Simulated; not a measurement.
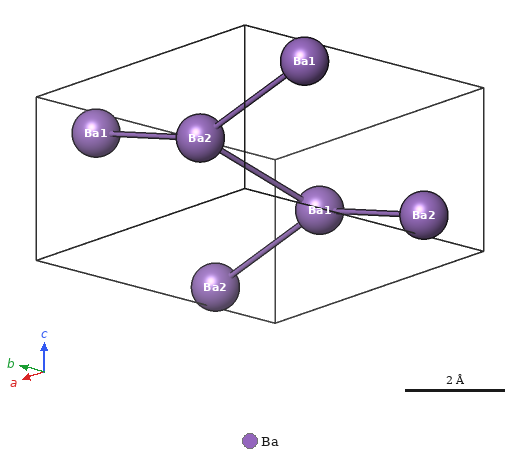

Fig. 1: The structure as given in the input (ball-and-stick view of the cell 2 times as large as that of the calculation, set on its symmetry axes, seen at an oblique angle; atoms are numbered from 1 in the order of the input). An atom can appear more than once, as a periodic image. Near neighbours in the periodic cell (some may lie outside the picture): Ba has 6 Ba at 3.34 to 3.49 Å.

**Ba: geometry relaxation**

- system: Ba (I4₁/amd, 2 atoms in the cell)
- method: DFT, PBE, PAW with the program's default frozen-core files, scalar-relativistic, no spin polarisation

Its volume is 0.60 times that of the source entry. It belongs to a series of runs on one base structure; here: shape and atoms relaxed at 0.6 of the volume. Figures and captions count atoms from 1; the log counts them from 0 in places.

Output:
```
Engine: dft, aarch64-unknown-linux-gnu
Pseudopotentials: kind: paw
Pseudopotential: Ba, paw, valence charge 10, recommended cutoff 420 eV (normal), Ba.paw
Functional definition: PBE
  parameter kappa = 0.804
  parameter beta = 0.06672455060314922
  exchange = pbe_x(kappa = kappa, mu = beta*pi^2/3)
  correlation = pbe_c(beta = beta)
Crystal: 2 atoms, lattice volume = 72.538 Å³
Basis set: ecut = 420 eV, 1429 PW (Γ), exchange–correlation on 72×72×72 points (8 copies of the dense FFT grid, shifted against one another)
Bands: 14, of which v1, the nominal top of the filled ones, is band 10 counted from 1 (9 counted from 0)
Symmetry: 16 space group operations
Space group: I41/amd (ITA 141), of the structure as read, at distance tolerance 4.2e-5 Å
k-points: 102 of 1000
Non-local potential: Ba, projectors of the file, l = 0: 3, l = 1: 2, l = 2: 2, l = 3: 2
PAW form: soft (Blöchl's): semilocal exchange-correlation on the pseudo side does not see the compensation charge
PAW one-centre angular grid: Ba, 194 points (default); XC on 64 Gauss nodes
Initial density: superposition of atomic densities (neutral atoms: chi_scale 0, normalization atom), corrected by the library's trained network
Initial wavefunctions: pseudopotential atomic-orbital guess
Functional: x = pbe(κ = 0.804, μ = 0.2195149727645171), c = pbe(β = 0.06672455060314922)
SCF iter   1: F=—  HF=-11897.818286 eV  |F-HF|=—  |Δ(HF+E_count)|=         —  Δρ=3.59e-3  dr2=1.78e-2  ethr=1.77e-3  ⟨swp⟩=8.8  Hψ=9943  notcnv=0
preconditioner: auto → Kerker (q_TF=auto, 2.201 Å⁻¹)  [metal: Δε(μ)=0.016 eV  Ē_g=11.918 eV  σ=0.080 eV  W_gap=0.05  n_scr=16 (ndim 8)  ℏωp=17.4 eV  f_vac=0.000  D(μ)=1.99/eV (n_scr^D=16)]
SCF iter   2: F=—  HF=-11897.815109 eV  |F-HF|=—  |Δ(HF+E_count)|=   3.18e-3  Δρ=2.25e-3  dr2=7.54e-3  ethr=8.88e-5  ⟨swp⟩=1.2  Hψ=2349  notcnv=0
SCF iter   3: F=—  HF=-11897.813542 eV  |F-HF|=—  |Δ(HF+E_count)|=   1.57e-3  Δρ=4.13e-4  dr2=1.08e-4  ethr=3.77e-5  ⟨swp⟩=2.5  Hψ=2449  notcnv=0
SCF iter   4: F=—  HF=-11897.813533 eV  |F-HF|=—  |Δ(HF+E_count)|=   8.96e-6  Δρ=1.48e-4  dr2=1.88e-5  ethr=5.41e-7  ⟨swp⟩=2.0  Hψ=2106  notcnv=0
SCF iter   5: F=—  HF=-11897.813534 eV  |F-HF|=—  |Δ(HF+E_count)|=   1.42e-6  Δρ=1.94e-5  dr2=2.42e-7  ethr=9.39e-8  ⟨swp⟩=1.0  Hψ=1441  notcnv=0
SCF iter   6: F=-11897.813534 eV  HF=-11897.813534 eV  |F-HF|=1.59e-9  |Δ(HF+E_count)|=   1.26e-7  Δρ=4.08e-6  dr2=1.24e-8  ethr=5.00e-10  ⟨swp⟩=8.5  Hψ=9741  notcnv=0
SCF 1 converged in 6 iterations: F = -11897.813534 eV  dr2 = 1.24e-8
  greatest PAW one-centre occupation: 0.956 electrons in one spin orbital (limit 2), on the Ba atom at site 1 (counted from 0), in its partial waves of l = 0
relax step   1: F+E_penalty+E_count = -11897.81353433 eV  Δ(F+E_penalty+E_count) = +0.000e0 eV  max|allowed force component| = 1.084e-19 eV/Å  Δτ_max = 0.0000 Å  P = +9.037 GPa  Ω = 72.538 Å³  fix = [volume]  reactions: volume +9.037 GPa  (6 SCF iters, dr2 threshold 1.00e-7 eV, accepted)
Basis set: ecut = 420 eV, 1421 PW (Γ), exchange–correlation on 72×72×72 points (8 copies of the dense FFT grid, shifted against one another)
Initial density: handed on by an earlier stage of this run
Initial wavefunctions: those handed on with the density
iter 1 solved again at ethr=1.15e-6 eV; its pass at ethr=3.10e-3 eV (dr2=2.29e-4 eV) is discarded
SCF iter   1: F=—  HF=-11897.816706 eV  |F-HF|=—  |Δ(HF+E_count)|=         —  Δρ=4.38e-4  dr2=2.14e-4  ethr=1.15e-6  ⟨swp⟩=2.0  Hψ=11741  notcnv=0
preconditioner: auto → Kerker (q_TF=auto, 2.201 Å⁻¹)  [metal: Δε(μ)=0.018 eV  Ē_g=11.917 eV  σ=0.080 eV  W_gap=0.06  n_scr=16 (ndim 8)  ℏωp=17.4 eV  f_vac=0.000  D(μ)=2.04/eV (n_scr^D=16)]
SCF iter   2: F=—  HF=-11897.816668 eV  |F-HF|=—  |Δ(HF+E_count)|=   3.81e-5  Δρ=2.70e-4  dr2=8.51e-5  ethr=1.07e-6  ⟨swp⟩=1.0  Hψ=1428  notcnv=0
SCF iter   3: F=—  HF=-11897.816648 eV  |F-HF|=—  |Δ(HF+E_count)|=   1.92e-5  Δρ=4.65e-5  dr2=1.24e-6  ethr=4.25e-7  ⟨swp⟩=2.8  Hψ=2467  notcnv=0
SCF iter   4: F=—  HF=-11897.816649 eV  |F-HF|=—  |Δ(HF+E_count)|=   2.01e-7  Δρ=1.52e-5  dr2=2.57e-7  ethr=1.00e-9  ⟨swp⟩=9.2  Hψ=10082  notcnv=0
SCF iter   5: F=-11897.816648 eV  HF=-11897.816648 eV  |F-HF|=1.60e-9  |Δ(HF+E_count)|=   8.65e-8  Δρ=2.43e-6  dr2=3.48e-9  ethr=1.00e-9  ⟨swp⟩=8.6  Hψ=9707  notcnv=0
SCF 2 converged in 5 iterations: F = -11897.816648 eV  dr2 = 3.48e-9
relax step   2: F+E_penalty+E_count = -11897.81664849 eV  Δ(F+E_penalty+E_count) = -3.114e-3 eV  max|allowed force component| = 6.939e-18 eV/Å  Δτ_max = 0.0000 Å  P = +9.020 GPa  Ω = 72.538 Å³  energy of the carried Pulay correction = +1.652e-7 eV  fix = [volume]  reactions: volume +9.020 GPa  (5 SCF iters, dr2 threshold 2.00e-7 eV, accepted)
Initial wavefunctions: pseudopotential atomic-orbital guess (no wavefunctions were taken with the density)
iter 1 solved again at ethr=1.79e-6 eV; its pass at ethr=3.10e-3 eV (dr2=3.58e-4 eV) is discarded
SCF iter   1: F=—  HF=-11897.816649 eV  |F-HF|=—  |Δ(HF+E_count)|=         —  Δρ=3.45e-6  dr2=3.48e-9  ethr=1.79e-6  ⟨swp⟩=2.8  Hψ=13163  notcnv=0
eigensolver tolerance schedule: the retry pair's looser diagonalisation over-reported the residual by 102876.01 of it (diagonalisation noise at an unbounded share of the residual, at the tolerance the schedule requests for it); recorded, not acted on — ethr = c·dr2/N_el stays at c = 1.0e-1
preconditioner: auto → Kerker (q_TF=auto, 2.201 Å⁻¹)  [metal: Δε(μ)=0.024 eV  Ē_g=11.916 eV  σ=0.080 eV  W_gap=0.08  n_scr=16 (ndim 8)  ℏωp=17.4 eV  f_vac=0.000  D(μ)=2.04/eV (n_scr^D=16)]
SCF iter   2: F=—  HF=-11897.816649 eV  |F-HF|=—  |Δ(HF+E_count)|=   3.92e-9  Δρ=1.98e-6  dr2=2.21e-9  ethr=1.74e-11  ⟨swp⟩=3.7  Hψ=3790  notcnv=0
SCF iter   3: F=-11897.816649 eV  HF=-11897.816649 eV  |F-HF|=3.09e-10  |Δ(HF+E_count)|=   1.53e-9  Δρ=1.09e-6  dr2=8.60e-10  ethr=4.90e-12  ⟨swp⟩=6.7  Hψ=9211  notcnv=0
SCF 3 converged in 3 iterations: F = -11897.816649 eV  dr2 = 8.60e-10
relax step   3: F+E_penalty+E_count = -11897.81664906 eV  Δ(F+E_penalty+E_count) = -5.690e-7 eV  max|allowed force component| = 6.939e-18 eV/Å  Δτ_max = 0.0000 Å  P = +9.020 GPa  Ω = 72.538 Å³  fix = [volume]  reactions: volume +9.020 GPa  stress off target by 3.18e-1 GPa on what of the cell is left free  SCF on the basis re-selected at this cell (its energy is not comparable with the rows above)  (3 SCF iters)
```

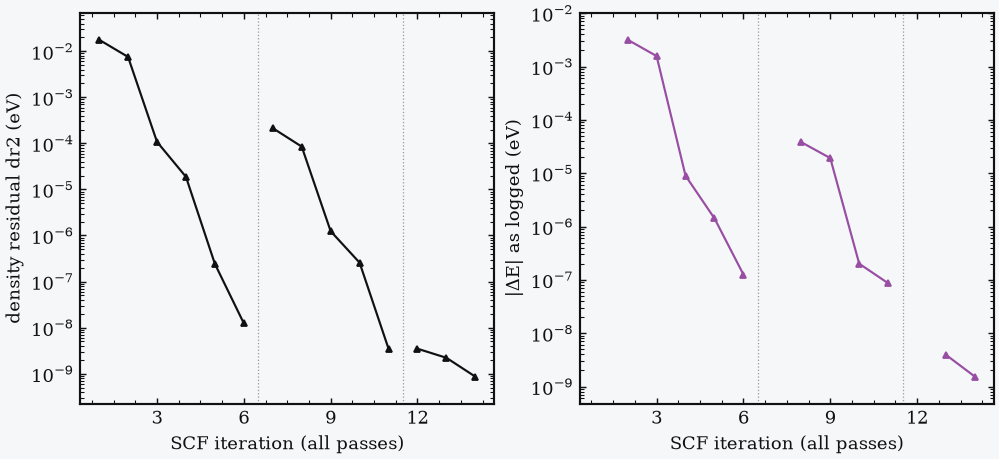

Fig. 2: Convergence of the self-consistent field: density residual dr2 and size of the energy change against the SCF iteration. The dotted lines part the SCF passes of the relaxation: geometry steps, rejected trials and re-solves on a re-selected basis. The passes take 6, 5 and 3 iterations.

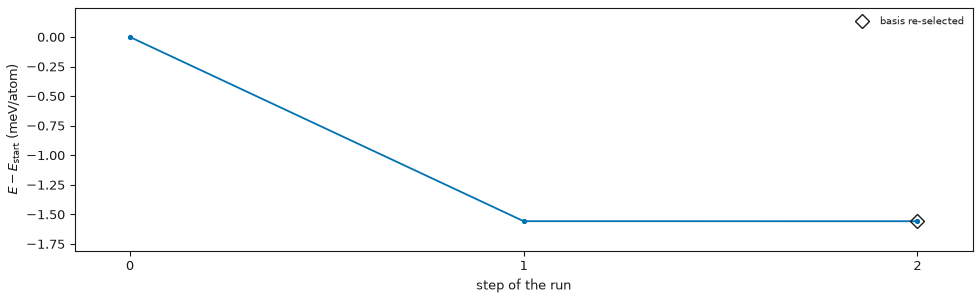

Fig. 3: Progress of the relaxation, step by step (the first geometry is step 0 here and step 1 in the log).

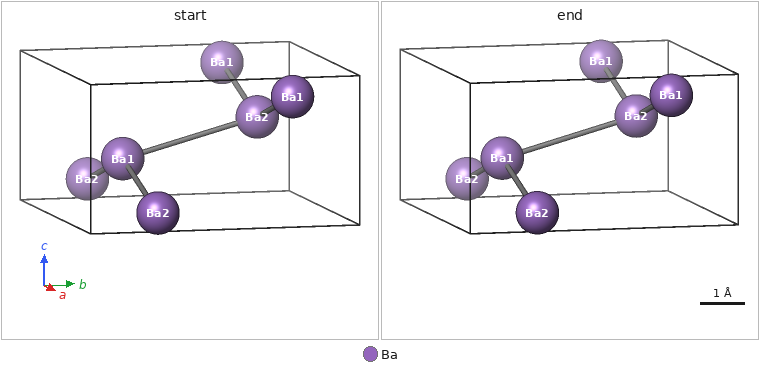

Fig. 4: Before (left) and after (right) the relaxation, at one scale (ball-and-stick view of the cell 2 times as large as that of the calculation, set on its symmetry axes, seen slightly off an axis). No atom moves by more than 0.005 Å relative to the cell. The drawn cell changes at constant volume: a = b 6.449 → 6.421 Å (−0.4 %), c 3.488 → 3.518 Å (+0.9 %). Distances before and after: Ba1–Ba1 3.488 → 3.518 Å, Ba1–Ba2 3.340 → 3.329 Å. The space group stays I4_1/amd (No. 141). The energy falls by 1.6 meV per atom in 1 geometry step. All forces vanish by symmetry, so only the cell relaxes. Pressure: 9.04 GPa at the start and 9.02 GPa at the end. A last SCF at the same geometry on a re-selected plane-wave basis shifts the energy by next to nothing (0.0 meV per atom). (Atoms are counted from 1 in the order of the input.)

```
basis re-selected at this cell: Δ(F+E_penalty+E_count) = -5.690e-7 eV, ΔP = -0.000 GPa vs the last step (what re-selecting the basis moved, of the pressure what is left beyond the Pulay correction that the steps carried, after the strain that the cell walked since its last selection, with what the two solves' SCF thresholds leave and, on support functions, any second-order correction that the steps lacked; it is no measure of the basis error at this ecutwfc). This SCF's stress stands 3.18e-1 GPa from its target on what of the cell is left free (relax.cell.stress_tol is 3.50e-1 GPa) and its largest allowed force component is 6.94e-18 eV/Å (relax.f_tol is 5.00e-3 eV/Å): within both
SCF converged after 3 iterations
Free energy (F): -11897.816649 eV
Harris-Foulkes:  -11897.816649 eV  (|F-HF|=3.09e-10)
Internal energy: -11897.772121 eV  (E = F + TS)
E sigma→0 (E₀):  -11897.794385 eV
Entropy (-TS):   -0.044528 eV (-22.264 meV/atom)
Fermi energy:    11.234010 eV
--- Per-component energies (eV) ---
  E_band       = -55.407458
  E_kinetic    = 344.590170
  E_local      = -479.157475  (includes V_loc(G=0)·N_el)
  E_nonlocal   = 116.282559
  E_hartree    = 155.161767
  E_xc         = -338.695232
  E_vxc        = -275.244323  (∫ρ·V_xc dr)
  E_paw        = -10452.572078  (= ΣΔE_a)
  E_vpaw       = -72.201458  (= ΣTr[D̂ρ^β])
  E_aug_tail   = -0.000004  (compensation charges beyond the density's cutoff)
  E_ewald      = -1243.381829
  E_smearing   = -0.044528  (= −TS)
  E_closure    = 0.000000  (closes the sum)
  Σ components = -11897.816649   (vs F -11897.816649, Δ=0.00e0)
--- Forces (eV/Å), atoms counted from 1 ---
  atom   1  Ba     0.00000000    -0.00000000     0.00000000
  atom   2  Ba    -0.00000000     0.00000000    -0.00000000
  max |Σ_I F_I| component: 8.67e-19 eV/Å
--- Stress (GPa, compression-positive) ---
        8.861003      -0.000000       0.000000
       -0.000000       8.861003       0.000000
        0.000000       0.000000       9.338285
  P = ⅓ Tr σ = 9.0201 GPa (90.201 kbar)
--- Band table (eV; the first three rows and the last of 102) ---
  k-point 0: bands = ["-17.5339", "-16.7708", "-3.4650", "-3.4650", "-1.5272", "-1.5004", "-1.3728", "-1.3728", "8.8675", "9.0857", "11.4031", "11.5909", "12.3104", "14.5487"]
  k-point 1: bands = ["-17.5161", "-16.7904", "-3.4326", "-3.4279", "-1.6157", "-1.4966", "-1.4528", "-1.3474", "9.0241", "9.2179", "11.5092", "11.5280", "12.2352", "14.6318"]
  k-point 2: bands = ["-17.4643", "-16.8470", "-3.3345", "-3.3186", "-1.8098", "-1.6717", "-1.4852", "-1.3315", "9.4498", "9.5992", "11.3867", "11.8216", "12.0911", "14.8722"]
  k-point 101: bands = ["-17.1450", "-17.1450", "-3.9573", "-3.9573", "-1.5422", "-1.5422", "-1.0591", "-1.0591", "10.7471", "10.7471", "12.6812", "12.6812", "13.5536", "13.5536"]
--- Relaxed structure (2 steps of the walk, 2 accepted, 1 SCFs on fresh bases) ---
  F+E_penalty+E_count = -11897.81664906 eV   max|allowed force component| = 6.939e-18 eV/Å   (the final SCF, on the basis selected at the relaxed cell)
  cell:  # Å, volume = 72.5381 Å³
    - [-3.2107109795941513, 3.2107109795941513, 1.7591540276598752]
    - [3.2107109795941513, -3.2107109795941513, 1.7591540276598752]
    - [3.2107109795941513, 3.2107109795941513, -1.7591540276598752]
  atoms:
    - { symbol: Ba, position: [-0.375, -0.125, -0.24999999999999997] }
    - { symbol: Ba, position: [0.375, 0.125, 0.24999999999999997] }
```

File v_z.tsv:
```
# z_ang	v_es[eV]	v_tot[eV]
# format = dft-planar-average/11
# xc	pbe
# density_cutoff_ev	1680
# datasets	Ba=:simpson_from_first_knot:soft
# lattice	-3.210710980	3.210710980	1.759154028
# lattice	3.210710980	-3.210710980	1.759154028
# lattice	3.210710980	3.210710980	-1.759154028
# sites	2
# site	56	0.000000000	-1.605355490	-0.439788507
# site	56	-0.000000000	1.605355490	0.439788507
0.000000	8.299026e0	-9.695363e-2
0.135264	8.016780e0	-4.624953e-1
0.270527	7.284187e0	-1.422258e0
0.405791	6.314187e0	-2.732391e0
0.541055	5.286889e0	-4.177403e0
0.676318	4.328975e0	-5.559911e0
0.811582	3.516246e0	-6.739395e0
0.946846	2.897222e0	-7.636711e0
1.082109	2.508083e0	-8.198873e0
1.217373	2.375149e0	-8.390153e0
1.352637	2.508083e0	-8.198873e0
1.487900	2.897222e0	-7.636711e0
1.623164	3.516246e0	-6.739395e0
1.758428	4.328975e0	-5.559911e0
1.893691	5.286889e0	-4.177403e0
2.028955	6.314187e0	-2.732391e0
2.164219	7.284187e0	-1.422258e0
2.299482	8.016780e0	-4.624953e-1
2.434746	8.299026e0	-9.695363e-2
2.570010	8.016780e0	-4.624953e-1
2.705273	7.284187e0	-1.422258e0
2.840537	6.314187e0	-2.732391e0
2.975801	5.286889e0	-4.177403e0
3.111064	4.328975e0	-5.559911e0
3.246328	3.516246e0	-6.739395e0
3.381592	2.897222e0	-7.636711e0
3.516855	2.508083e0	-8.198873e0
3.652119	2.375149e0	-8.390153e0
3.787383	2.508083e0	-8.198873e0
3.922646	2.897222e0	-7.636711e0
4.057910	3.516246e0	-6.739395e0
4.193174	4.328975e0	-5.559911e0
4.328437	5.286889e0	-4.177403e0
4.463701	6.314187e0	-2.732391e0
4.598965	7.284187e0	-1.422258e0
4.734228	8.016780e0	-4.624953e-1
```

Trajectory as extended XYZ (Å, eV, eV/Å), 3 frames, from step=1 to step=3:
```
2
Lattice="-3.2245 3.2245 1.7441 3.2245 -3.2245 1.7441 3.2245 3.2245 -1.7441" Properties=species:S:1:pos:R:3:forces:R:3 step=1 energy=-11897.81353 pressure_GPa=9.04
Ba    0.0000   -1.6123   -0.4360    0.0000   0.0000   0.0000
Ba    0.0000    1.6123    0.4360    0.0000   0.0000   0.0000
2
Lattice="-3.2107 3.2107 1.7592 3.2107 -3.2107 1.7592 3.2107 3.2107 -1.7592" Properties=species:S:1:pos:R:3:forces:R:3 step=2 energy=-11897.81665 pressure_GPa=9.02
Ba    0.0000   -1.6054   -0.4398    0.0000   0.0000   0.0000
Ba    0.0000    1.6054    0.4398    0.0000   0.0000   0.0000
2
Lattice="-3.2107 3.2107 1.7592 3.2107 -3.2107 1.7592 3.2107 3.2107 -1.7592" Properties=species:S:1:pos:R:3:forces:R:3 step=3 energy=-11897.81665 pressure_GPa=9.02
Ba    0.0000   -1.6054   -0.4398    0.0000   0.0000   0.0000
Ba    0.0000    1.6054    0.4398    0.0000   0.0000   0.0000
```

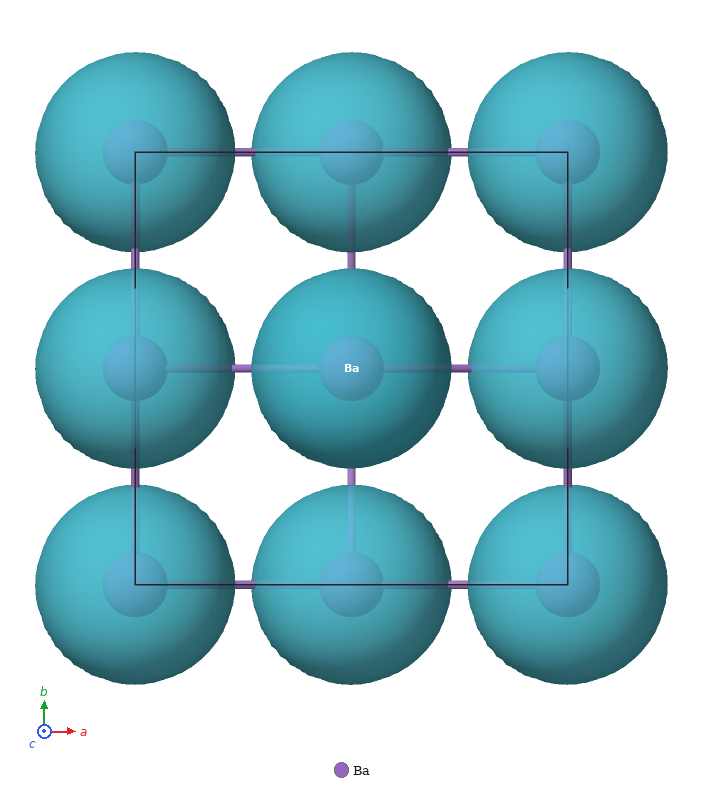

Fig. 5: Isosurface of the valence charge density (pseudo) at 0.15 e/Å³ (cyan), seen along the c axis. Sticks mark near contacts. The outline is the cell set on symmetry axes. At this value the density breaks into separate islands; it holds about 80 % of the electrons treated as valence (semicore included). It is pinched off along the Ba–Ba (3.33 Å) and Ba–Ba (3.52 Å) contacts. On the grid the lowest density along these lines, outside the cores, is 0.12 e/Å³ (Ba–Ba, 3.33 Å) and 0.1 e/Å³ (Ba–Ba, 3.52 Å). Core electrons are frozen (PAW), so the fields are smoothed inside the atomic spheres.

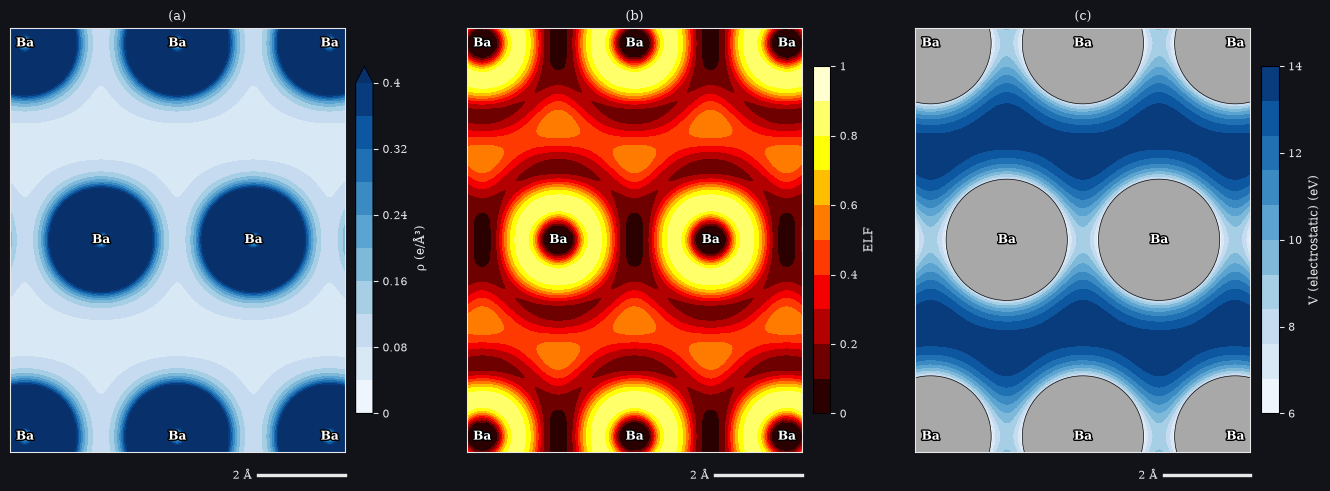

Fig. 6: (a) valence pseudo-density; (b) ELF; (c) electrostatic potential energy of an electron on the (110) plane of the conventional cell. Grey discs, where drawn, cover atomic cores. The section cuts through Ba sites. Ba–Ba (3.52 Å): ρ at the midpoint is about 0.1 e/Å³; the ELF is about 0.05 at the midpoint; no localised pair between them. Away from the nuclei the density in this plane falls to 0.07 e/Å³ at its lowest.5. The strong features right at Ba lie inside the PAW spheres (semicore, d or f shells) and say nothing about bonding. Outside the cores the potential energy rises away from the atoms and is highest about 2.4 Å from the nearest atoms; outside the discs it spans about 8 eV, and its zero is arbitrary.

The run was set up as follows.

Input:
```yaml
crystal:
  lattice:
    - [-3.2245201074, 3.2245201074, 1.7441190051]
    - [3.2245201074, -3.2245201074, 1.7441190051]
    - [3.2245201074, 3.2245201074, -1.7441190051]
  atoms:
    - { symbol: Ba, position: [-0.375, -0.125, -0.25] }
    - { symbol: Ba, position: [0.375, 0.125, 0.25] }
kpoints:
  mp_grid: { grid: [10, 10, 10] }
scf:
  occupations: { method: fermi_dirac, width: 0.08 }
hamiltonian:
  xc: pbe
  pseudopotentials: { kind: paw }
output:
  forces: true
  stress: true
  write_density: true
  write_potential: true
  elf: true
  volumetric_format: npy
relax:
  f_tol: 0.005
  max_steps: 30
  cell: { stress_tol: 0.35, fix: [volume] }
```

Launched with:
```bash
dft run input.yaml --threads 1 --pin off --max-ram 2048MiB --backend cpu --events-out ev --progress --plain --runs-dir out
```

Summary:

| quantity | value |
| --- | --- |
| outcome | converged |
| space group (tolerance 0.01 Å) | I4₁/amd (141) |
| electrons treated | 20 |
| free energy | −11897.8166 eV |
| Fermi energy | 11.234 eV |
| pressure | 9.02 GPa |
| final volume | 72.54 Å³ |
| largest force (length of the vector) at the end | under 0.001 eV/Å |
| final cell | a = 4.869 Å, b = 4.869 Å, c = 4.869 Å, α = 97.50°, β = 97.50°, γ = 137.64° |
| hardware | 1 thread of Arm Neoverse V1, 112 GiB of memory available, shared host |
| wall time | 21 s |
| peak memory | 0.41 GiB |

The cell is under a pressure of 9.0 GPa at this level, so it is not at its equilibrium volume.
